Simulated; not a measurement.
Geometry relaxation, with input and output: Ca (part 1 of 2)

Ca (2 atoms in the cell), computed with DFT, LDA, PAW with the program's default frozen-core files, scalar-relativistic, no spin polarisation.

The structure was built on a prototype by a generator; it need not be a known phase. Its volume is 0.41 times that of the source entry. It belongs to a series of runs on one base structure; here: hcp relaxed under pressure, PAW files. Figures and captions count atoms from 1; the log counts them from 0 in places.

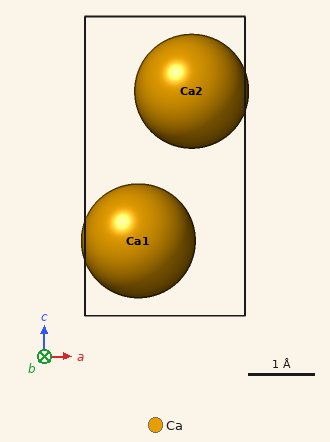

The structure as given in the input (spheres-only view of the cell of the calculation, along the b axis; atoms are numbered from 1 in the order of the input). An atom can appear more than once, as a periodic image.

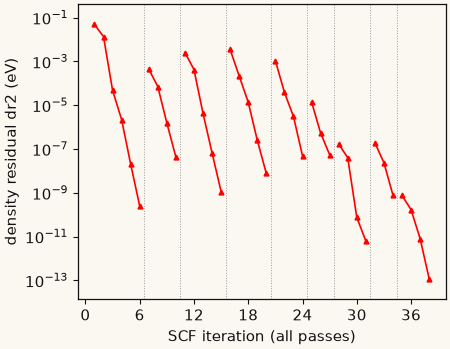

Convergence of the self-consistent field: density residual dr2 against the SCF iteration. The dotted lines part the SCF passes of the relaxation: geometry steps, rejected trials and re-solves on a re-selected basis. The 9 passes take 3 to 6 iterations each, 38 in all.

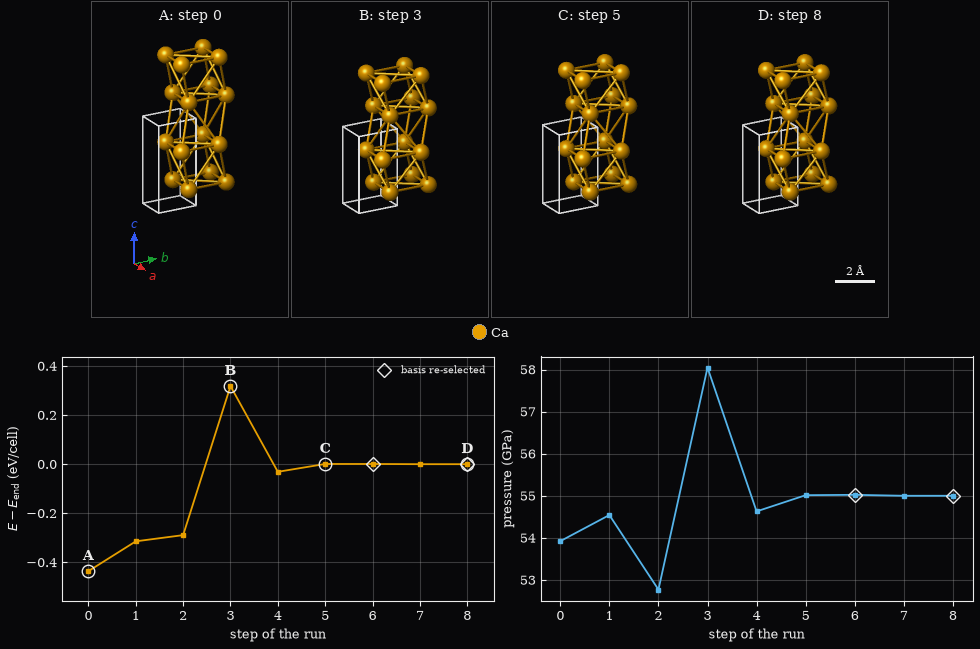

Frames of the relaxation (ball-and-stick view of the cell of the calculation, repeated 2 × 2 × 2, seen slightly off an axis) above the curves, on which the letters mark them (the first geometry is step 0 here and step 1 in the log).

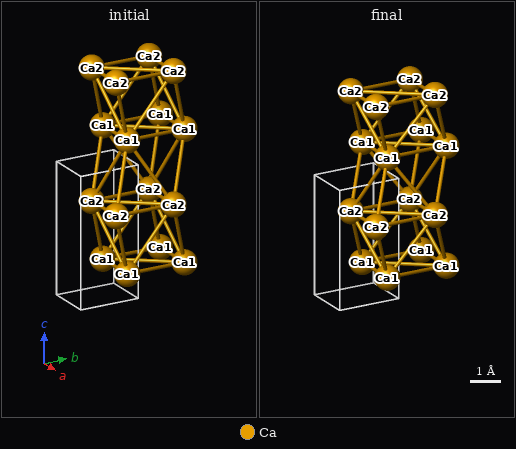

Before (left) and after (right) the relaxation, at one scale (ball-and-stick view of the cell of the calculation, repeated 2 × 2 × 2, seen slightly off an axis). Over 6 geometry steps the energy rises by 0.436 eV per cell of the calculation. All forces vanish by symmetry, so only the cell relaxes. Pressure: 53.92 GPa at the start and 55.00 GPa at the end. 1 further SCF at an unchanged geometry re-selected the plane-wave basis for the new cell. No atom moves by more than 0.005 Å relative to the cell. Cell: a = b 2.816 → 2.902 Å (+3.0 %), c 4.563 → 4.103 Å (−10.1 %). Volume −4.5 %. Among the contacts that change: Ca1–Ca2 2.802 → 2.649 Å, Ca1–Ca1 2.816 → 2.902 Å. The space group stays P6_3/mmc (No. 194). The energy change given includes the shifts at the re-selections in mid-walk, which come without any move. A last SCF at the same geometry on a re-selected plane-wave basis shifts the energy by next to nothing (0.0 meV per cell of the calculation). (Atoms are counted from 1 in the order of the input.)

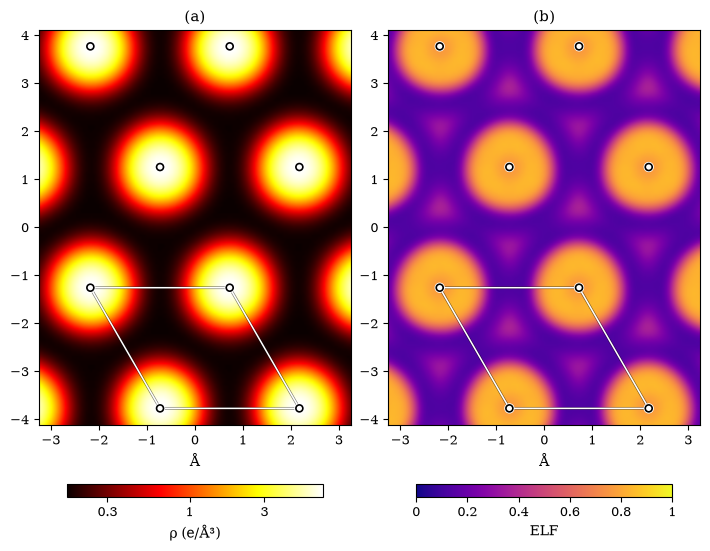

(a) valence electron density; (b) electron localisation function on the (001) plane of the conventional cell. Circles mark the nuclei in the plane (Ca). Atoms in the plane: Ca. Ca–Ca (2.90 Å): ρ at the midpoint is about 0.17 e/Å³; the ELF is about 0.15 at the midpoint; no shared electron pair. Away from the nuclei the density in this plane falls to 0.17 e/Å³ at its lowest. The strong features right at Ca lie inside the PAW spheres (semicore, d or f shells) and say nothing about bonding. The plotted fields are those of the smooth pseudo-waves, so they aren't physical inside the PAW spheres.

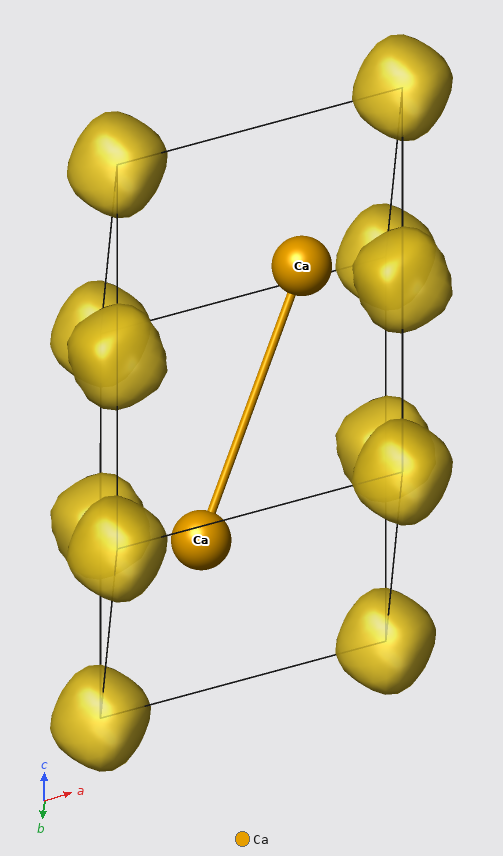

Isosurface of the ELF at 0.55 (yellow), seen at an oblique angle. Core shells and regions of very low density are left out. Sticks mark near contacts. The outline is the cell set on symmetry axes. Profiles from the grid: Ca–Ca (2.65 Å): the ELF is about 0.05 at the midpoint (no shared electron pair). Ca–Ca (2.90 Å): the ELF is about 0.15 at the midpoint (no localised pair between them).

The input that produced these results follows, with the program's output.

Input file:
```yaml
crystal:
  lattice:
    - [2.8164461722, 0.0, 0.0]
    - [-1.4082230861, 2.4391139335, 0.0]
    - [0.0, 0.0, 4.5626427989]
  atoms:
    - { symbol: Ca, position: [0.3333333333, 0.6666666667, 0.25] }
    - { symbol: Ca, position: [0.6666666667, 0.3333333333, 0.75] }
kpoints:
  mp_grid: { grid: [16, 16, 9] }
scf:
  occupations: { method: fermi_dirac, width: 0.08 }
hamiltonian:
  xc: lda
  pseudopotentials: { kind: paw }
output:
  forces: true
  stress: true
  eigenvalues: true
  write_density: true
  write_potential: true
  elf: true
  volumetric_format: npy
relax:
  f_tol: 0.005
  max_steps: 40
  cell: { p_target: 55.0, stress_tol: 0.03 }
```

Launch command:
```bash
dft run input.yaml --threads 1 --pin off --max-ram 3584MiB --backend cpu --events-out ev --progress --plain --runs-dir out
```

The program's output:
```
Engine: dft, aarch64-unknown-linux-gnu
Pseudopotentials: kind: paw
Pseudopotential: Ca, paw, valence charge 10, recommended cutoff 420 eV (normal), Ca.paw
Functional definition: SPW92
  exchange = slater_x
  correlation = pw_c
Crystal: 2 atoms, lattice volume = 31.344 Å³
Basis set: ecut = 420 eV, 615 PW (Γ)
Bands: 14, of which v1, the nominal top of the filled ones, is band 10 counted from 1 (9 counted from 0)
Symmetry: 24 space group operations
Space group: P63/mmc (ITA 194), of the structure as read, at distance tolerance 3.2e-5 Å
k-points: 150 of 2304
Non-local potential: Ca, projectors of the file, l = 0: 3, l = 1: 2, l = 2: 2
PAW form: soft (Blöchl's): semilocal exchange-correlation on the pseudo side does not see the compensation charge
PAW frozen core: Ca, regenerated for the run's functional, and the local potential with it (the file was generated under x = pbe(κ = 0.804, μ = 0.2195149727645171), c = pbe(β = 0.06672455060314922))
PAW one-centre angular grid: Ca, 110 points (default); XC on 64 Gauss nodes
Initial density: superposition of atomic densities (neutral atoms: chi_scale 0, normalization atom), corrected by the library's trained network
Initial wavefunctions: pseudopotential atomic-orbital guess
Functional: x = slater, c = lda
SCF iter   1: F=—  HF=-3540.712869 eV  |F-HF|=—  |Δ(HF+E_count)|=         —  Δρ=1.29e-2  dr2=4.90e-2  ethr=1.77e-3  ⟨swp⟩=6.4  Hψ=13019  notcnv=0
preconditioner: auto → none  [metal: Δε(μ)=0.026 eV  Ē_g=18.213 eV  σ=0.080 eV  W_gap=0.08  n_scr=2 (ndim 8)  ℏωp=26.5 eV  f_vac=0.000  D(μ)=1.33/eV (n_scr^D=10)  sad-step TF]
SCF iter   2: F=—  HF=-3540.695539 eV  |F-HF|=—  |Δ(HF+E_count)|=   1.73e-2  Δρ=6.65e-3  dr2=1.37e-2  ethr=2.45e-4  ⟨swp⟩=3.0  Hψ=4865  notcnv=0
SCF iter   3: F=—  HF=-3540.689993 eV  |F-HF|=—  |Δ(HF+E_count)|=   5.55e-3  Δρ=6.55e-4  dr2=4.84e-5  ethr=6.87e-5  ⟨swp⟩=2.1  Hψ=4105  notcnv=0
SCF iter   4: F=—  HF=-3540.689982 eV  |F-HF|=—  |Δ(HF+E_count)|=   1.08e-5  Δρ=1.07e-4  dr2=2.23e-6  ethr=2.42e-7  ⟨swp⟩=2.0  Hψ=3467  notcnv=0
iter 5 did not close the SCF: its close was put off for the readings that it lacked (scf_convergence_deferred on its scf_iter line)
SCF iter   5: F=-3540.689981 eV  HF=-3540.689981 eV  |F-HF|=1.02e-8  |Δ(HF+E_count)|=   4.19e-7  Δρ=1.13e-5  dr2=2.06e-8  ethr=1.11e-8  ⟨swp⟩=2.0  Hψ=3614  notcnv=0
SCF iter   6: F=-3540.689981 eV  HF=-3540.689981 eV  |F-HF|=1.40e-10  |Δ(HF+E_count)|=   5.33e-9  Δρ=1.04e-6  dr2=2.50e-10  ethr=1.03e-10  ⟨swp⟩=4.7  Hψ=11358  notcnv=0
SCF 1 converged in 6 iterations: F = -3540.689981 eV  dr2 = 2.50e-10
  greatest PAW one-centre occupation: 0.997 electrons in one spin orbital (limit 2), on the Ca atom at site 1 (counted from 0), in its partial waves of l = 0
relax step   1: F+E_penalty+E_count = -3540.68998141 eV  Δ(F+E_penalty+E_count) = +0.000e0 eV  max|allowed force component| = 8.327e-17 eV/Å  Δτ_max = 0.0000 Å  P = +53.922 GPa  Ω = 31.344 Å³  (6 SCF iters, dr2 threshold 1.00e-7 eV, accepted)
Crystal: 2 atoms, lattice volume = 30.945 Å³
Basis set: ecut = 420 eV, 603 PW (Γ)
Initial density: handed on by an earlier stage of this run
Initial wavefunctions: those handed on with the density
iter 1 solved again at ethr=2.26e-6 eV; its pass at ethr=3.10e-3 eV (dr2=4.53e-4 eV) is discarded
SCF iter   1: F=—  HF=-3540.568657 eV  |F-HF|=—  |Δ(HF+E_count)|=         —  Δρ=1.68e-3  dr2=4.52e-4  ethr=2.26e-6  ⟨swp⟩=2.1  Hψ=16522  notcnv=0
preconditioner: auto → none  [metal: Δε(μ)=0.008 eV  Ē_g=18.352 eV  σ=0.080 eV  W_gap=0.02  n_scr=2 (ndim 8)  ℏωp=26.7 eV  f_vac=0.000  D(μ)=1.43/eV (n_scr^D=10)]
SCF iter   2: F=—  HF=-3540.568583 eV  |F-HF|=—  |Δ(HF+E_count)|=   7.41e-5  Δρ=7.03e-4  dr2=7.15e-5  ethr=2.26e-6  ⟨swp⟩=2.0  Hψ=3515  notcnv=0
SCF iter   3: F=—  HF=-3540.568582 eV  |F-HF|=—  |Δ(HF+E_count)|=   8.31e-7  Δρ=1.07e-4  dr2=1.56e-6  ethr=3.58e-7  ⟨swp⟩=1.0  Hψ=2100  notcnv=0
SCF iter   4: F=-3540.568582 eV  HF=-3540.568582 eV  |F-HF|=5.41e-9  |Δ(HF+E_count)|=   6.28e-8  Δρ=1.97e-5  dr2=4.28e-8  ethr=1.00e-9  ⟨swp⟩=8.9  Hψ=15225  notcnv=0
SCF 2 converged in 4 iterations: F = -3540.568582 eV  dr2 = 4.28e-8
relax step   2: F+E_penalty+E_count = -3540.56858181 eV  Δ(F+E_penalty+E_count) = +1.214e-1 eV  max|allowed force component| = 1.110e-16 eV/Å  Δτ_max = 0.0000 Å  P = +54.543 GPa  Ω = 30.945 Å³  energy of the carried Pulay correction = +2.793e-5 eV  (4 SCF iters, dr2 threshold 2.00e-7 eV, accepted)
Crystal: 2 atoms, lattice volume = 30.789 Å³
Basis set: ecut = 420 eV, 591 PW (Γ)
iter 1 solved again at ethr=1.28e-5 eV; its pass at ethr=3.10e-3 eV (dr2=2.57e-3 eV) is discarded
SCF iter   1: F=—  HF=-3540.543652 eV  |F-HF|=—  |Δ(HF+E_count)|=         —  Δρ=3.88e-3  dr2=2.57e-3  ethr=1.28e-5  ⟨swp⟩=1.7  Hψ=17023  notcnv=0
preconditioner: auto → none  [metal: Δε(μ)=0.016 eV  Ē_g=18.395 eV  σ=0.080 eV  W_gap=0.05  n_scr=8 (ndim 8)  ℏωp=26.8 eV  f_vac=0.000  D(μ)=1.11/eV (n_scr^D=8)]
SCF iter   2: F=—  HF=-3540.543362 eV  |F-HF|=—  |Δ(HF+E_count)|=   2.90e-4  Δρ=1.75e-3  dr2=4.30e-4  ethr=1.28e-5  ⟨swp⟩=1.0  Hψ=2101  notcnv=0
SCF iter   3: F=—  HF=-3540.543355 eV  |F-HF|=—  |Δ(HF+E_count)|=   6.83e-6  Δρ=1.88e-4  dr2=4.28e-6  ethr=2.15e-6  ⟨swp⟩=1.0  Hψ=2101  notcnv=0
SCF iter   4: F=—  HF=-3540.543356 eV  |F-HF|=—  |Δ(HF+E_count)|=   1.25e-6  Δρ=1.70e-5  dr2=6.66e-8  ethr=1.00e-9  ⟨swp⟩=9.0  Hψ=15513  notcnv=0
SCF iter   5: F=-3540.543356 eV  HF=-3540.543356 eV  |F-HF|=1.07e-10  |Δ(HF+E_count)|=   2.77e-8  Δρ=3.79e-6  dr2=1.14e-9  ethr=3.33e-10  ⟨swp⟩=5.0  Hψ=11948  notcnv=0
SCF 3 converged in 5 iterations: F = -3540.543356 eV  dr2 = 1.14e-9
relax step   3: F+E_penalty+E_count = -3540.54335622 eV  Δ(F+E_penalty+E_count) = +2.523e-2 eV  max|allowed force component| = 1.203e-16 eV/Å  Δτ_max = 0.0000 Å  P = +52.771 GPa  Ω = 30.789 Å³  energy of the carried Pulay correction = +4.035e-5 eV  (5 SCF iters, dr2 threshold 2.00e-7 eV, accepted)
Crystal: 2 atoms, lattice volume = 29.017 Å³
Basis set: ecut = 420 eV, 565 PW (Γ)
iter 1 solved again at ethr=1.70e-5 eV; its pass at ethr=3.10e-3 eV (dr2=3.41e-3 eV) is discarded
SCF iter   1: F=—  HF=-3539.937419 eV  |F-HF|=—  |Δ(HF+E_count)|=         —  Δρ=4.78e-3  dr2=3.53e-3  ethr=1.70e-5  ⟨swp⟩=2.0  Hψ=16656  notcnv=0
preconditioner: auto → none  [metal: Δε(μ)=0.032 eV  Ē_g=18.494 eV  σ=0.080 eV  W_gap=0.10  n_scr=8 (ndim 8)  ℏωp=27.6 eV  f_vac=0.000  D(μ)=0.91/eV (n_scr^D=2)]
SCF iter   2: F=—  HF=-3539.936149 eV  |F-HF|=—  |Δ(HF+E_count)|=   1.27e-3  Δρ=1.46e-3  dr2=2.16e-4  ethr=1.70e-5  ⟨swp⟩=2.0  Hψ=3618  notcnv=0
SCF iter   3: F=—  HF=-3539.936120 eV  |F-HF|=—  |Δ(HF+E_count)|=   2.82e-5  Δρ=4.25e-4  dr2=1.37e-5  ethr=1.08e-6  ⟨swp⟩=2.0  Hψ=2410  notcnv=0
SCF iter   4: F=—  HF=-3539.936125 eV  |F-HF|=—  |Δ(HF+E_count)|=   5.13e-6  Δρ=5.63e-5  dr2=2.52e-7  ethr=6.87e-8  ⟨swp⟩=2.0  Hψ=2417  notcnv=0
SCF iter   5: F=-3539.936126 eV  HF=-3539.936126 eV  |F-HF|=9.82e-11  |Δ(HF+E_count)|=   1.40e-7  Δρ=1.02e-5  dr2=7.61e-9  ethr=1.00e-9  ⟨swp⟩=8.3  Hψ=14058  notcnv=0
SCF 4 converged in 5 iterations: F = -3539.936126 eV  dr2 = 7.61e-9
  greatest PAW one-centre occupation: 0.996 electrons in one spin orbital (limit 2), on the Ca atom at site 1 (counted from 0), in its partial waves of l = 0
relax step   4: F+E_penalty+E_count = -3539.93612557 eV  Δ(F+E_penalty+E_count) = +6.072e-1 eV  max|allowed force component| = 9.252e-17 eV/Å  Δτ_max = 0.0000 Å  P = +58.046 GPa  Ω = 29.017 Å³  energy of the carried Pulay correction = +1.680e-4 eV  (5 SCF iters, dr2 threshold 2.00e-7 eV, accepted)
Crystal: 2 atoms, lattice volume = 30.010 Å³
Basis set: ecut = 420 eV, 589 PW (Γ)
iter 1 solved again at ethr=5.15e-6 eV; its pass at ethr=3.10e-3 eV (dr2=1.03e-3 eV) is discarded
SCF iter   1: F=—  HF=-3540.285794 eV  |F-HF|=—  |Δ(HF+E_count)|=         —  Δρ=2.47e-3  dr2=1.10e-3  ethr=5.15e-6  ⟨swp⟩=2.1  Hψ=16249  notcnv=0
preconditioner: auto → none  [metal: Δε(μ)=0.049 eV  Ē_g=18.448 eV  σ=0.080 eV  W_gap=0.15  n_scr=8 (ndim 8)  ℏωp=27.1 eV  f_vac=0.000  D(μ)=0.96/eV (n_scr^D=2)]
SCF iter   2: F=—  HF=-3540.285367 eV  |F-HF|=—  |Δ(HF+E_count)|=   4.26e-4  Δρ=6.21e-4  dr2=3.88e-5  ethr=5.15e-6  ⟨swp⟩=2.0  Hψ=3586  notcnv=0
SCF iter   3: F=—  HF=-3540.285362 eV  |F-HF|=—  |Δ(HF+E_count)|=   5.72e-6  Δρ=2.08e-4  dr2=3.07e-6  ethr=1.94e-7  ⟨swp⟩=2.0  Hψ=2410  notcnv=0
SCF iter   4: F=-3540.285363 eV  HF=-3540.285363 eV  |F-HF|=1.61e-8  |Δ(HF+E_count)|=   1.56e-6  Δρ=2.50e-5  dr2=4.87e-8  ethr=1.00e-9  ⟨swp⟩=6.6  Hψ=12977  notcnv=0
SCF 5 converged in 4 iterations: F = -3540.285363 eV  dr2 = 4.87e-8
relax step   5: F+E_penalty+E_count = -3540.28536327 eV  Δ(F+E_penalty+E_count) = -3.492e-1 eV  max|allowed force component| = 1.388e-16 eV/Å  Δτ_max = 0.0000 Å  P = +54.629 GPa  Ω = 30.010 Å³  energy of the carried Pulay correction = +9.592e-5 eV  (4 SCF iters, dr2 threshold 2.00e-7 eV, accepted)
Crystal: 2 atoms, lattice volume = 29.916 Å³
iter 1 solved again at ethr=8.34e-8 eV; its pass at ethr=3.10e-3 eV (dr2=1.67e-5 eV) is discarded
```

Time and hardware: the run behind this (2 atoms in its input) took 35 s (wall time) on one thread of Arm Neoverse V1, with a peak memory of 0.33 GiB. The host was shared with other jobs. The program was a development build.
